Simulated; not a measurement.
# TiAl3: what the fields show

Input

```
crystal:
  lattice:
    - [5.5745329368, -2.89e-08, 0.0]
    - [-2.7872664434, 4.827687152, 0.0]
    - [0.0, 0.0, 4.7220182428]
  atoms:
    - { symbol: Ti, position: [0.3333333333, 0.6666666667, 0.75] }
    - { symbol: Ti, position: [0.6666666667, 0.3333333333, 0.25] }
    - { symbol: Al, position: [0.8340923875, 0.6681847751, 0.75] }
    - { symbol: Al, position: [0.1659076125, 0.3318152249, 0.25] }
    - { symbol: Al, position: [0.3318152249, 0.1659076125, 0.75] }
    - { symbol: Al, position: [0.6681847751, 0.8340923875, 0.25] }
    - { symbol: Al, position: [0.1659076125, 0.8340923875, 0.25] }
    - { symbol: Al, position: [0.8340923875, 0.1659076125, 0.75] }
basis:
  ecutwfc: 420
kpoints:
  mp_grid: { grid: [12, 12, 8] }
  band_path:
    path:
      - [[0.0, 0.0, 0.0], [0.5, 0.0, 0.0], [0.33333333, 0.33333333, 0.0], [0.0, 0.0, 0.0], [0.0, 0.0, 0.5], [0.5, 0.0, 0.5], [0.33333333, 0.33333333, 0.5], [0.0, 0.0, 0.5]]
      - [[0.5, 0.0, 0.5], [0.5, 0.0, 0.0]]
      - [[0.33333333, 0.33333333, 0.5], [0.33333333, 0.33333333, 0.0]]
    npoints: 14
hamiltonian:
  xc: lda
scf:
  occupations: { method: gaussian, width: 0.1 }
  n_extra_bands: 20
output:
  forces: true
  stress: true
  eigenvalues: true
  populations: true
  dos: { projected: true, de: 0.02, nscf_kmesh: { grid: [15, 15, 10] } }
  bader: true
  write_density: true
  write_potential: true
  elf: true
  volumetric_format: npy
```

Run with:

```sh
dft run input.yaml --threads 4 --pin off --max-ram 8192MiB --backend cpu --events-out ev --progress --plain --runs-dir out
```

Below, planes, directions and counts refer to the conventional cell (a = 5.57 Å, b = 5.57 Å, c = 4.72 Å, α = 90.00°, β = 90.00°, γ = 120.00°).

Space group P6₃/mmc; a structure generated by program, which may or may not match a known phase; computed pressure about −5 GPa in this cell; computed without spin polarisation.

All numbers below come from DFT LDA, scalar-relativistic, plane waves, PAW.

In a PAW calculation such maps are meaningful between the atoms, not at the nuclei.

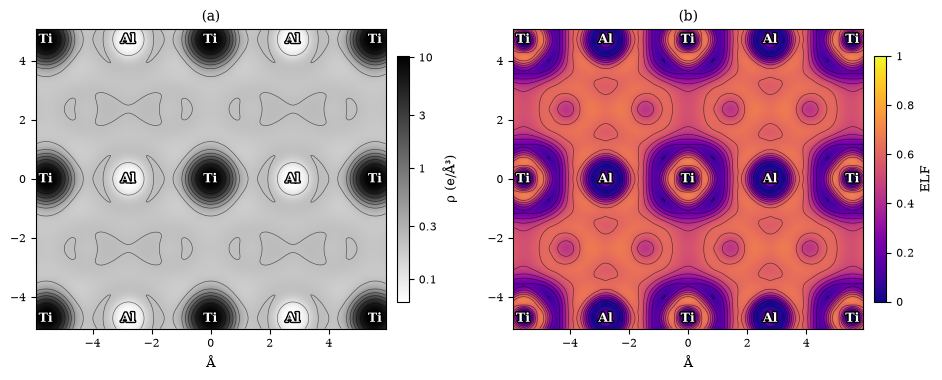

Figure 1. (a) valence electron density; (b) ELF on the (100) plane of the conventional cell.

Describe what can be read from this map.

- Atoms in the plane: Ti and Al.
- Atoms just off the plane (Al, 0.8 Å away) can leave unmarked features too.
- Ti–Al (2.79 Å): ρ at the midpoint is about 0.21 e/Å³; the ELF is about 0.35 at the midpoint.
- Between the atoms the lowest density in this plane is 0.17 e/Å³.
- The features right at Ti lie inside the PAW spheres, where the map follows smoothed inner orbitals and isn't to be read closely.

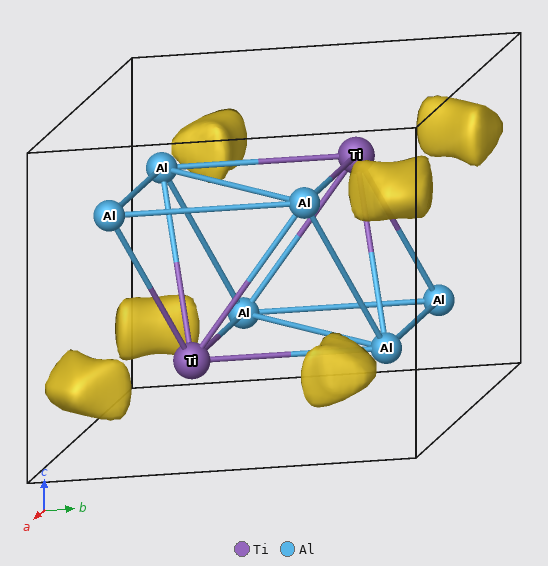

Figure 2. Isosurface of the ELF at 0.7 (yellow), seen slightly off an axis. Core shells and regions of very low density are left out. Sticks mark near contacts.

What do the ELF domains correspond to?

At this value the surface marks out six pockets between the atoms, centred on no nucleus (multi-centre or interstitial), counted in one cell of 8 atoms. Any copies at cell faces, edges or corners count once. Along the contacts the grid gives the following. Al–Al (2.77 Å): the ELF peaks at about 0.75 between the atoms.

Which way does charge flow, and how much by Bader's partition?

Electrons move from Ti towards Al. Bader charges: Ti +0.63 and Al −0.21 e.

Metal or insulator at this level of theory?

It has no gap at the Fermi level in this calculation.

Cost: the LDA single point behind this (8 atoms in its input) took 36 s of wall time on 4 threads of AMD EPYC 7R43 (Zen 3), with a peak memory of 0.83 GiB. The host was shared with other jobs. The program was a development build.
